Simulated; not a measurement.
**How much does Li in Ni(111), 2x2 scatter?**

How strong a scatterer is Li in Ni(111), 2x2, and does relaxation matter?

Program: an electronic-structure code. Level of theory: plane-wave DFT, PBE, PAW files, collinear spin; ballistic transport by layer matching (Landauer), zero bias; PAW set soft_1, in the first sound run; inputs show where later runs differ. Results are calculated unless marked as measured.

**1. Starting point**

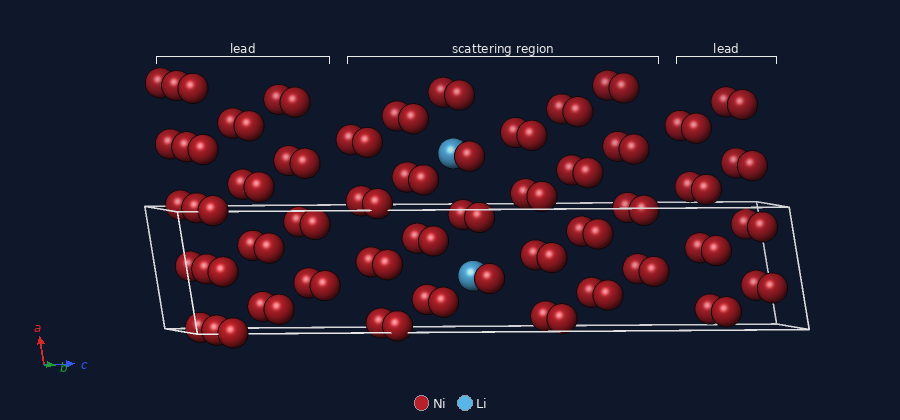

The cell as given, from the side, with the c axis across the page (nickel red, lithium blue). 2×1×1 cells are drawn. Some periodic images of atoms are drawn too.

The cell holds 44 atoms: 43 Ni and 1 Li. Its edges and angles: a = 4.984 Å, b = 4.984 Å, c = 22.427 Å, α = 86.8°, β = 93.2°, γ = 120.0°. It derives from Ni. Regions: lead, 24 atoms (24 Ni); scattering region, 20 atoms (19 Ni and 1 Li). The structure is stacked along c, and the current runs across the ab planes.

**2. Transmission at ideal sites**

The defect sits in one plane of the supercell, all atoms on ideal sites; the layers about the cell's end are the lead. The mesh across the current, 12×12, is finer than the density's, because channels open and close sharply across the zone. Energies from -0.1 to 0.1 eV in steps of 0.05 eV are too few for the program's thermal sum, so it prints no conductance; for a metal the transmission near the Fermi level serves, at a fraction of the cost.

Input file input.yaml:

```yaml
crystal:
  lattice:
    - [4.9836885938, 0.0, 0.0]
    - [-2.4918442969, 4.3160009268, 0.0]
    - [-1.2459221485, 0.7193334878, 22.3804058349]
  atoms:
    - { symbol: Ni, position: [0.0075757576, 0.9924242424, 0.0454545455], spin: 1.0 }
    - { symbol: Ni, position: [0.0075757576, 0.4924242424, 0.0454545455], spin: 1.0 }
    - { symbol: Ni, position: [0.5075757576, 0.9924242424, 0.0454545455], spin: 1.0 }
    - { symbol: Ni, position: [0.5075757576, 0.4924242424, 0.0454545455], spin: 1.0 }
    - { symbol: Ni, position: [0.1893939394, 0.3106060606, 0.1363636364], spin: 1.0 }
    - { symbol: Ni, position: [0.1893939394, 0.8106060606, 0.1363636364], spin: 1.0 }
    - { symbol: Ni, position: [0.6893939394, 0.3106060606, 0.1363636364], spin: 1.0 }
    - { symbol: Ni, position: [0.6893939394, 0.8106060606, 0.1363636364], spin: 1.0 }
    - { symbol: Ni, position: [0.3712121212, 0.1287878788, 0.2272727273], spin: 1.0 }
    - { symbol: Ni, position: [0.3712121212, 0.6287878788, 0.2272727273], spin: 1.0 }
    - { symbol: Ni, position: [0.8712121212, 0.1287878788, 0.2272727273], spin: 1.0 }
    - { symbol: Ni, position: [0.8712121212, 0.6287878788, 0.2272727273], spin: 1.0 }
    - { symbol: Ni, position: [0.053030303, 0.946969697, 0.3181818182], spin: 1.0 }
    - { symbol: Ni, position: [0.053030303, 0.446969697, 0.3181818182], spin: 1.0 }
    - { symbol: Ni, position: [0.553030303, 0.946969697, 0.3181818182], spin: 1.0 }
    - { symbol: Ni, position: [0.553030303, 0.446969697, 0.3181818182], spin: 1.0 }
    - { symbol: Ni, position: [0.2348484848, 0.2651515152, 0.4090909091], spin: 1.0 }
    - { symbol: Ni, position: [0.2348484848, 0.7651515152, 0.4090909091], spin: 1.0 }
    - { symbol: Ni, position: [0.7348484848, 0.2651515152, 0.4090909091], spin: 1.0 }
    - { symbol: Ni, position: [0.7348484848, 0.7651515152, 0.4090909091], spin: 1.0 }
    - { symbol: Li, position: [0.4166666667, 0.0833333333, 0.5] }
    - { symbol: Ni, position: [0.4166666667, 0.5833333333, 0.5], spin: 1.0 }
    - { symbol: Ni, position: [0.9166666667, 0.0833333333, 0.5], spin: 1.0 }
    - { symbol: Ni, position: [0.9166666667, 0.5833333333, 0.5], spin: 1.0 }
    - { symbol: Ni, position: [0.0984848485, 0.9015151515, 0.5909090909], spin: 1.0 }
    - { symbol: Ni, position: [0.0984848485, 0.4015151515, 0.5909090909], spin: 1.0 }
    - { symbol: Ni, position: [0.5984848485, 0.9015151515, 0.5909090909], spin: 1.0 }
    - { symbol: Ni, position: [0.5984848485, 0.4015151515, 0.5909090909], spin: 1.0 }
    - { symbol: Ni, position: [0.2803030303, 0.2196969697, 0.6818181818], spin: 1.0 }
    - { symbol: Ni, position: [0.2803030303, 0.7196969697, 0.6818181818], spin: 1.0 }
    - { symbol: Ni, position: [0.7803030303, 0.2196969697, 0.6818181818], spin: 1.0 }
    - { symbol: Ni, position: [0.7803030303, 0.7196969697, 0.6818181818], spin: 1.0 }
    - { symbol: Ni, position: [0.4621212121, 0.0378787879, 0.7727272727], spin: 1.0 }
    - { symbol: Ni, position: [0.4621212121, 0.5378787879, 0.7727272727], spin: 1.0 }
    - { symbol: Ni, position: [0.9621212121, 0.0378787879, 0.7727272727], spin: 1.0 }
    - { symbol: Ni, position: [0.9621212121, 0.5378787879, 0.7727272727], spin: 1.0 }
    - { symbol: Ni, position: [0.1439393939, 0.8560606061, 0.8636363636], spin: 1.0 }
    - { symbol: Ni, position: [0.1439393939, 0.3560606061, 0.8636363636], spin: 1.0 }
    - { symbol: Ni, position: [0.6439393939, 0.8560606061, 0.8636363636], spin: 1.0 }
    - { symbol: Ni, position: [0.6439393939, 0.3560606061, 0.8636363636], spin: 1.0 }
    - { symbol: Ni, position: [0.3257575758, 0.1742424242, 0.9545454545], spin: 1.0 }
    - { symbol: Ni, position: [0.3257575758, 0.6742424242, 0.9545454545], spin: 1.0 }
    - { symbol: Ni, position: [0.8257575758, 0.1742424242, 0.9545454545], spin: 1.0 }
    - { symbol: Ni, position: [0.8257575758, 0.6742424242, 0.9545454545], spin: 1.0 }
magnetization:
  spin_polarized: true
kpoints:
  mp_grid: { grid: [5, 5, 1] }
hamiltonian:
  xc: pbe
  pseudopotentials: { kind: paw, paw: { folder: soft_1 } }
scf:
  occupations: { method: fermi_dirac, width: 0.1 }
output:
  transmission: { leads: [[0, 4]], kmesh: [12, 12], e_range: [-0.1, 0.1], de: 0.05 }
  write_potential: true
  write_density: true
  volumetric_format: npy
  elf: true
```

On the command line:

```sh
$ dft run input.yaml --threads 4 --pin off --max-ram 15360MiB --backend cpu --events-out ev --progress --plain --runs-dir out
```

Numbers of over 12 decimals in the logs are rounded to 6 here.

What it wrote:

```text
Engine: dft, aarch64-unknown-linux-gnu
Pseudopotentials: kind: paw
Pseudopotential: Ni, paw, valence charge 18, recommended cutoff 420 eV (normal), soft_1/Ni.paw
Pseudopotential: Li, paw, valence charge 3, recommended cutoff 420 eV (normal), soft_1/Li.paw
Functional definition: PBE
  parameter kappa = 0.804
  parameter beta = 0.066725
  exchange = pbe_x(kappa = kappa, mu = beta*pi^2/3)
  correlation = pbe_c(beta = beta)
Crystal: 44 atoms, lattice volume = 481.394 Å³
Basis set: ecut = 420 eV, 9399 PW (Γ)
Bands: 492, of which v1, the nominal top of the filled ones, is band 389 counted from 1 (388 counted from 0)
Symmetry: 4 space group operations
Space group: C2/m (ITA 12), of the structure as read, at distance tolerance 7.8e-5 Å
Magnetic group: BNS 12.58 (UNI 65), of the structure as read, at distance tolerance 7.8e-5 Å
k-points: 9 of 25
Non-local potential: Ni, projectors of the file, l = 0: 3, l = 1: 2, l = 2: 3, l = 3: 1
Non-local potential: Li, projectors of the file, l = 0: 3, l = 1: 2, l = 2: 1
PAW form: soft (Blöchl's): semilocal exchange-correlation on the pseudo side does not see the compensation charge
PAW one-centre angular grid: Ni, 590 points (default); XC on 64 Gauss nodes
PAW one-centre angular grid: Li, 110 points (default); XC on 96 Gauss nodes
Initial density: superposition of atomic densities (chi_scale 0.1, normalization cell, long waves kept (reshape's long-wave potential 0.86 eV rms))
Starting moments: Σ|m| = 43 μB on 43 of 44 sites
Initial wavefunctions: pseudopotential atomic-orbital guess
Functional: x = pbe(κ = 0.804, μ = 0.219515), c = pbe(β = 0.066725)
SCF iter   1: F=—  HF=-251292.712572 eV  |F-HF|=—  |Δ(HF+E_count)|=         —  Δρ=1.02e-1 (↑5.34e-2 ↓1.02e-1)  dr2=7.14e2  dr2_m=1.30e1  M=34.886 μB ∫|m|=37.196 μB  β_m=0.30  ethr=3.10e-3  ⟨swp⟩=4.7  Hψ=27116  notcnv=0  defer=436
Mixer restart at iter 1: flushing history
preconditioner: auto → Kerker (q_TF=auto, 2.955 Å⁻¹)  [metal: Δε(μ)=0.002 eV  Ē_g=8.658 eV  σ=0.100 eV  W_gap=0.01  n_scr=214 (ndim 8)  ℏωp=35.1 eV  f_vac=0.000  D(μ)=60.58/eV (n_scr^D=882)]
spin=Collinear: Kerker preconditioning applied to the charge; magnetization (m = ρ↑ − ρ↓) channel mixes plain (no charge-response kernel on spin).
SCF iter   2: F=—  HF=-251289.407458 eV  |F-HF|=—  |Δ(HF+E_count)|=    3.31e0  Δρ=3.99e-2 (↑2.88e-2 ↓3.99e-2)  dr2=3.55e2  dr2_m=4.22e0  M=32.556 μB ∫|m|=35.249 μB  β_m=0.37  ethr=3.10e-3  ⟨swp⟩=2.7  Hψ=13848  notcnv=0  defer=1114
SCF iter   3: F=—  HF=-251307.157525 eV  |F-HF|=—  |Δ(HF+E_count)|=    1.78e1  Δρ=2.75e-2 (↑1.16e-2 ↓2.75e-2)  dr2=2.37e2  dr2_m=9.16e-1  M=30.192 μB ∫|m|=33.527 μB  β_m=0.39  ethr=3.10e-3  ⟨swp⟩=2.2  Hψ=10762  notcnv=0  defer=1126
SCF iter   4: F=—  HF=-251312.127958 eV  |F-HF|=—  |Δ(HF+E_count)|=    4.97e0  Δρ=5.51e-2 (↑1.91e-2 ↓5.51e-2)  dr2=5.64e0  dr2_m=5.35e0  M=26.753 μB ∫|m|=30.874 μB  β_m=0.40  ethr=3.10e-3  ⟨swp⟩=2.9  Hψ=11353  notcnv=0  defer=1127
SCF iter   5: F=—  HF=-251315.289983 eV  |F-HF|=—  |Δ(HF+E_count)|=    3.16e0  Δρ=2.52e-2 (↑2.52e-2 ↓2.00e-2)  dr2=3.73e1  dr2_m=4.89e-1  M=27.688 μB ∫|m|=31.527 μB  β_m=0.49  ethr=7.26e-4  ⟨swp⟩=3.0  Hψ=17875  notcnv=0  defer=1210
SCF iter   6: F=—  HF=-251313.956513 eV  |F-HF|=—  |Δ(HF+E_count)|=    1.33e0  Δρ=1.09e-2 (↑7.51e-3 ↓1.09e-2)  dr2=9.74e-1  dr2_m=3.49e-1  M=28.413 μB ∫|m|=32.099 μB  β_m=0.61  ethr=7.26e-4  ⟨swp⟩=2.2  Hψ=11163  notcnv=0  defer=1194
SCF iter   7: F=—  HF=-251314.098854 eV  |F-HF|=—  |Δ(HF+E_count)|=   1.42e-1  Δρ=4.07e-3 (↑2.68e-3 ↓4.07e-3)  dr2=6.81e-1  dr2_m=8.84e-3  M=28.349 μB ∫|m|=32.113 μB  β_m=0.67  ethr=1.25e-4  ⟨swp⟩=2.1  Hψ=11232  notcnv=0  defer=1186
SCF iter   8: F=—  HF=-251314.143915 eV  |F-HF|=—  |Δ(HF+E_count)|=   4.51e-2  Δρ=3.83e-3 (↑1.75e-3 ↓3.83e-3)  dr2=2.66e-1  dr2_m=6.71e-3  M=28.246 μB ∫|m|=32.027 μB  β_m=0.56  ethr=8.76e-5  ⟨swp⟩=2.0  Hψ=10336  notcnv=0  defer=1181
SCF iter   9: F=—  HF=-251314.145164 eV  |F-HF|=—  |Δ(HF+E_count)|=   1.25e-3  Δρ=1.75e-3 (↑6.65e-4 ↓1.75e-3)  dr2=4.89e-2  dr2_m=1.99e-3  M=28.208 μB ∫|m|=31.993 μB  β_m=0.54  ethr=3.42e-5  ⟨swp⟩=2.0  Hψ=9541  notcnv=0  defer=1181
[...]
SCF iter  17: F=—  HF=-251314.146324 eV  |F-HF|=—  |Δ(HF+E_count)|=   9.00e-7  Δρ=1.12e-5 (↑7.83e-6 ↓1.12e-5)  dr2=1.37e-6  dr2_m=9.52e-8  M=28.179 μB ∫|m|=31.973 μB  β_m=0.70  ethr=1.24e-9  ⟨swp⟩=2.1  Hψ=12719  notcnv=0  defer=1181
SCF iter  18: F=—  HF=-251314.146324 eV  |F-HF|=—  |Δ(HF+E_count)|=   1.95e-7  Δρ=1.62e-5 (↑3.84e-6 ↓1.62e-5)  dr2=2.25e-6  dr2_m=2.30e-7  M=28.179 μB ∫|m|=31.973 μB  β_m=0.85  ethr=1.77e-10  ⟨swp⟩=2.0  Hψ=12409  notcnv=0  defer=1181
SCF iter  19: F=—  HF=-251314.146324 eV  |F-HF|=—  |Δ(HF+E_count)|=   1.65e-7  Δρ=1.34e-5 (↑7.75e-6 ↓1.34e-5)  dr2=1.48e-6  dr2_m=4.78e-8  M=28.179 μB ∫|m|=31.972 μB  β_m=0.66  ethr=1.77e-10  ⟨swp⟩=2.0  Hψ=12648  notcnv=0  defer=1181
SCF iter  20: F=—  HF=-251314.146324 eV  |F-HF|=—  |Δ(HF+E_count)|=   2.15e-7  Δρ=6.66e-6 (↑2.53e-6 ↓6.66e-6)  dr2=7.84e-7  dr2_m=2.49e-8  M=28.179 μB ∫|m|=31.972 μB  β_m=0.53  ethr=1.77e-10  ⟨swp⟩=2.0  Hψ=12000  notcnv=0  defer=1181
SCF iter  21: F=—  HF=-251314.146324 eV  |F-HF|=—  |Δ(HF+E_count)|=   2.30e-8  Δρ=4.91e-6 (↑1.23e-6 ↓4.91e-6)  dr2=5.56e-7  dr2_m=1.91e-8  M=28.179 μB ∫|m|=31.973 μB  β_m=0.47  ethr=1.01e-10  ⟨swp⟩=1.0  Hψ=8856  notcnv=0  defer=1181
SCF iter  22: F=—  HF=-251314.146324 eV  |F-HF|=—  |Δ(HF+E_count)|=   2.62e-9  Δρ=2.12e-6 (↑8.03e-7 ↓2.12e-6)  dr2=1.31e-7  dr2_m=5.20e-9  M=28.179 μB ∫|m|=31.973 μB  β_m=0.61  ethr=7.16e-11  ⟨swp⟩=1.0  Hψ=8856  notcnv=0  defer=1181
SCF iter  23: F=—  HF=-251314.146324 eV  |F-HF|=—  |Δ(HF+E_count)|=   1.48e-9  Δρ=1.88e-6 (↑8.18e-7 ↓1.88e-6)  dr2=1.02e-7  dr2_m=2.23e-9  M=28.179 μB ∫|m|=31.973 μB  β_m=0.53  ethr=1.69e-11  ⟨swp⟩=1.0  Hψ=8856  notcnv=0  defer=1181
SCF iter  24: F=—  HF=-251314.146324 eV  |F-HF|=—  |Δ(HF+E_count)|=  3.49e-10  Δρ=3.72e-6 (↑8.54e-7 ↓3.72e-6)  dr2=4.48e-7  dr2_m=9.71e-9  M=28.179 μB ∫|m|=31.972 μB  β_m=0.49  ethr=1.31e-11  ⟨swp⟩=1.1  Hψ=8857  notcnv=0  defer=1181
SCF iter  25: F=—  HF=-251314.146324 eV  |F-HF|=—  |Δ(HF+E_count)|=  2.33e-10  Δρ=3.59e-6 (↑7.38e-7 ↓3.59e-6)  dr2=2.84e-7  dr2_m=9.59e-9  M=28.179 μB ∫|m|=31.972 μB  β_m=0.46  ethr=1.31e-11  ⟨swp⟩=1.0  Hψ=8856  notcnv=0  defer=1181
SCF iter  26: F=-251314.146324 eV  HF=-251314.146324 eV  |F-HF|=4.20e-8  |Δ(HF+E_count)|=   1.89e-9  Δρ=1.11e-6 (↑4.13e-7 ↓1.11e-6)  dr2=4.25e-8  dr2_m=6.05e-10  M=28.179 μB ∫|m|=31.972 μB  ethr=1.29e-11  ⟨swp⟩=7.3  Hψ=34681  notcnv=0
SCF 1 converged in 26 iterations: F = -251314.146324 eV  dr2 = 4.25e-8
  greatest PAW one-centre occupation: 1.001 electrons in one spin orbital (limit 2), on the Ni atom at site 21 (counted from 0), in its partial waves of l = 1
transmission: 254 of 2494 steps passed
transmission: 502 of 2494 steps passed
[...]
transmission: 2494 of 2494 steps passed
SCF converged after 26 iterations
Magnetization: 28.1788 μB (402.5894 up, 374.4106 down)
Absolute magnetization: 32.0136 μB (∫|ρ↑−ρ↓|, with the PAW one-centre terms)
Spin contamination: 0.3208 ħ² per cell (⟨S²⟩ above its minimum at these occupations)
Per-site moments (μB) at R_I (Å): [(0.706124, 1.027886), (0.704854, 1.027886), (0.707550, 1.027886), (0.706124, 1.027886), (0.708344, 1.027886), (0.707643, 1.027886), (0.707643, 1.027886), (0.699445, 1.027886), (0.701110, 1.027886), (0.709666, 1.027886), (0.709666, 1.027886), (0.709659, 1.027886), (0.696609, 1.027886), (0.722379, 1.027886), (0.696048, 1.027886), (0.696609, 1.027886), (0.669117, 1.027886), (0.667988,  [...]
Free energy (F): -251314.146324 eV
Harris-Foulkes:  -251314.146324 eV  (|F-HF|=4.20e-8)
Internal energy: -251311.977370 eV  (E = F + TS)
E sigma→0 (E₀):  -251313.061847 eV
Entropy (-TS):   -2.168954 eV (-49.294 meV/atom)
Fermi energy:    17.461089 eV
--- Per-component energies (eV) ---
  E_band       = -12795.595352
  E_kinetic    = 14597.381976
  E_local      = -122982.060322  (includes V_loc(G=0)·N_el)
  E_nonlocal   = -5072.500983
  E_hartree    = 66332.787897
  E_xc         = -4859.281678
  E_vxc        = -6269.421470  (∫ρ·V_xc dr)
  E_paw        = -71242.644019  (= ΣΔE_a)
  E_vpaw       = -25734.637387  (= ΣTr[D̂ρ^β])
  E_aug_tail   = 0.047796  (compensation charges beyond the density's cutoff)
  E_ewald      = -128085.708037
  E_smearing   = -2.168954  (= −TS)
  E_closure    = 0.000000  (closes the sum)
  Σ components = -251314.146324   (vs F -251314.146324, Δ=0.00e0)
--- Band table (eV; the first three rows and the last of 18) ---
  k-point 0 ↑: bands = [... 385 lower, 16.9087, 16.9105, 16.9205, 16.9277, 16.9337, 16.9379, 16.9465, 16.9477, ... 99 higher]
  k-point 1 ↑: bands = [... 385 lower, 16.8427, 16.8536, 16.8594, 16.8742, 16.8783, 16.9018, 16.9212, 16.9331, ... 99 higher]
  k-point 2 ↑: bands = [... 385 lower, 16.8226, 16.8332, 16.8435, 16.8516, 16.8533, 16.8662, 16.8794, 16.8917, ... 99 higher]
  k-point 8 ↓: bands = [... 385 lower, 17.6347, 17.6417, 17.6434, 17.6812, 17.6843, 17.6909, 17.7030, 17.7185, ... 99 higher]
--- Transmission ---
  basis      : 199 plane waves across, 29 finite elements along
  points     : 43, standing for a mesh of 12 x 12
  energies   : 5 from -0.100000 to 0.100000 eV about the Fermi level, 0.050000 eV apart; the leads are filled to 0.000000 eV, and channels, transmission and decay are at 0.000000 eV
  crystal 0  : Ni4, at the sites [0, 4], period 2.0346 Å, over 20.35 Å; its Hamiltonian steps by up to 1.2 meV
    offset         : up to 0.0000 Å between an atom of the period and one for which it stands
    channels       : 2.604167e0 up, 6.930556e0 down
    conductance    : none, the energies end too early or step too widely for 300 K: set another output.transmission.e_range or a lower de, or, where they end at an eighth of basis.ecutwfc, a higher one
  junction   : crystal 0 to crystal 0, 0.69 to 21.04 Å
    transmission   : 2.385614e0 up, 4.496449e0 down
    conductance    : none, the energies end too early or step too widely for 300 K: set another output.transmission.e_range or a lower de, or, where they end at an eighth of basis.ecutwfc, a higher one
```

The job ended after 16 min (4 threads of Arm Neoverse V1, shared host; peak memory 6.1 GiB; 62 min of CPU time).

In the SCF lines HF is the Harris–Foulkes energy and dr2 the Hartree energy of the density residual, in eV; the loop may stop once dr2 is under the threshold and the program's other checks hold. Hψ counts applications of the Hamiltonian.

This step gave:

- free energy: -251314.1463 eV
- energy at zero smearing: -251313.0618 eV
- Fermi energy: 17.46 eV
- magnetization: 28.18 μB
- absolute magnetization: 32.01 μB
- cell area: 21.51 Å²
- transmission, spin up: 2.386
- transmission, spin down: 4.496
- open channels, spin up: 2.604
- open channels, spin down: 6.931
- step of the lead's potential: 1.2 meV

Per spin. Transmission, zone mean against energy, zero at the Fermi level:

| energy (eV) | T up | T down |
| --- | --- | --- |
| -0.1000 | 2.15 | 4.12 |
| -0.0500 | 2.31 | 4.35 |
| 0.0000 | 2.39 | 4.50 |
| 0.0500 | 2.41 | 4.35 |
| 0.1000 | 2.45 | 4.44 |

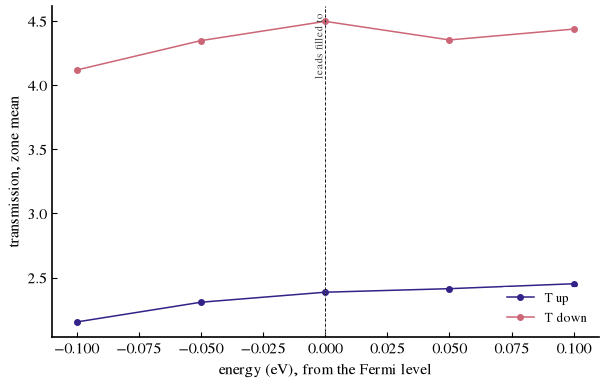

Transmission, zone mean against energy.

Per spin. Table of open channels, zone mean by energy, zero at the Fermi level:

| energy (eV) | lead up | lead down |
| --- | --- | --- |
| -0.1000 | 2.44 | 6.53 |
| -0.0500 | 2.52 | 6.49 |
| 0.0000 | 2.60 | 6.93 |
| 0.0500 | 2.60 | 6.86 |
| 0.1000 | 2.69 | 7.16 |

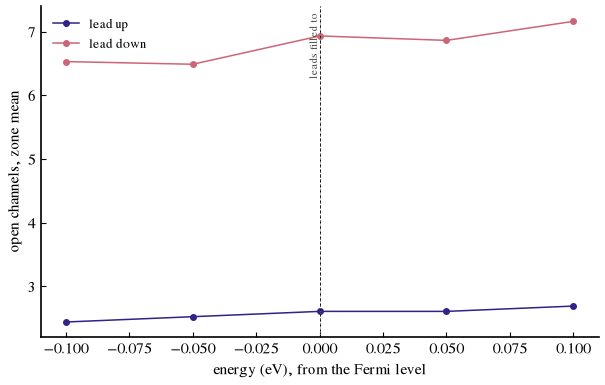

Open channels, zone mean against energy.

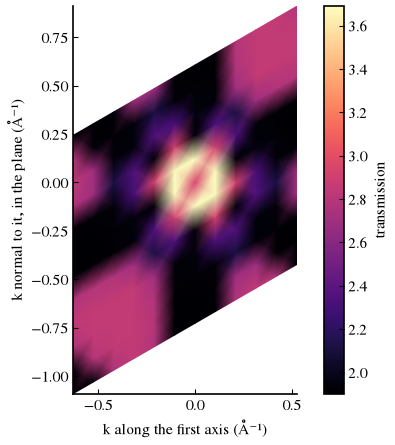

Transmission over k1 and k2. At 0.0000 eV from the Fermi level, spin up.

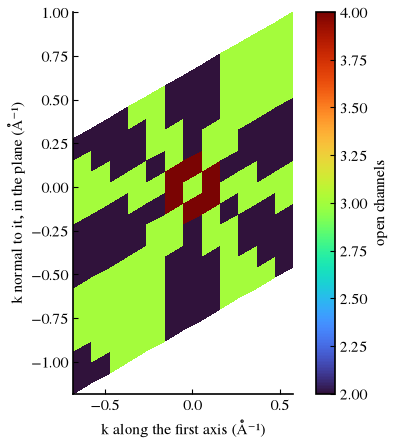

Open channels over k1 and k2. At 0.0000 eV from the Fermi level, spin up.

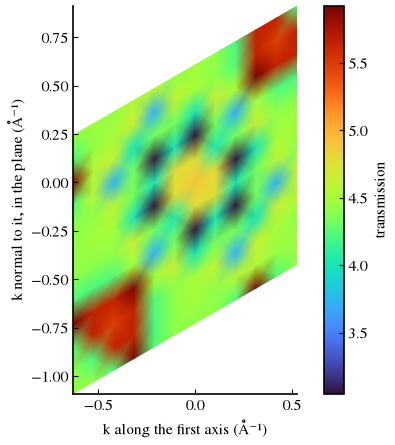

Transmission over k1 and k2. At 0.0000 eV from the Fermi level, spin down.

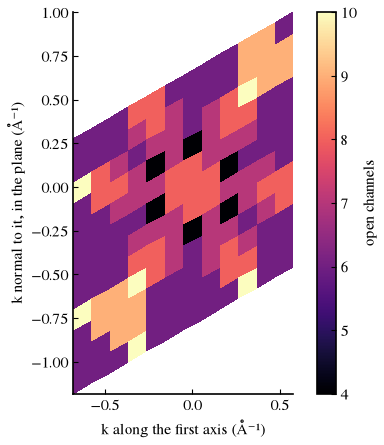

Open channels over k1 and k2. At 0.0000 eV from the Fermi level, spin down.

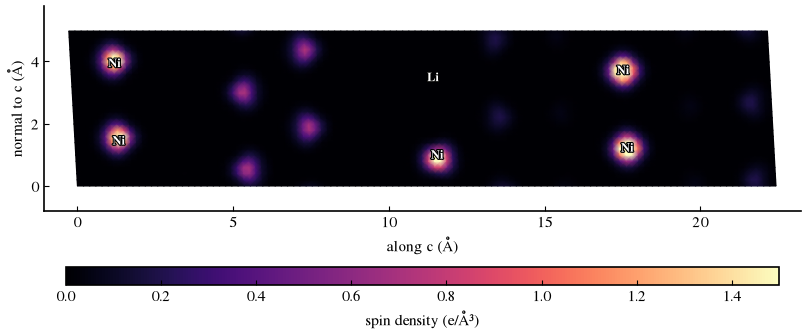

Spin density in the ca plane at fractional y = 0.038, with atoms of Ni and Li within 0.2 Å of it. The map starts off the cell's origin, so that atoms lie inside it.

(Continued in part 2 of 3.)

[Logs are printed without paths, hosts, clocks, repeated set-up lines and the standing remarks that a program may print on its own settings, such as how far it seeks lower states.]

[Hosts, paths, dates, database ids (printed as entryN), source tags and the programs' standing remarks are cut or masked in the printed files.]
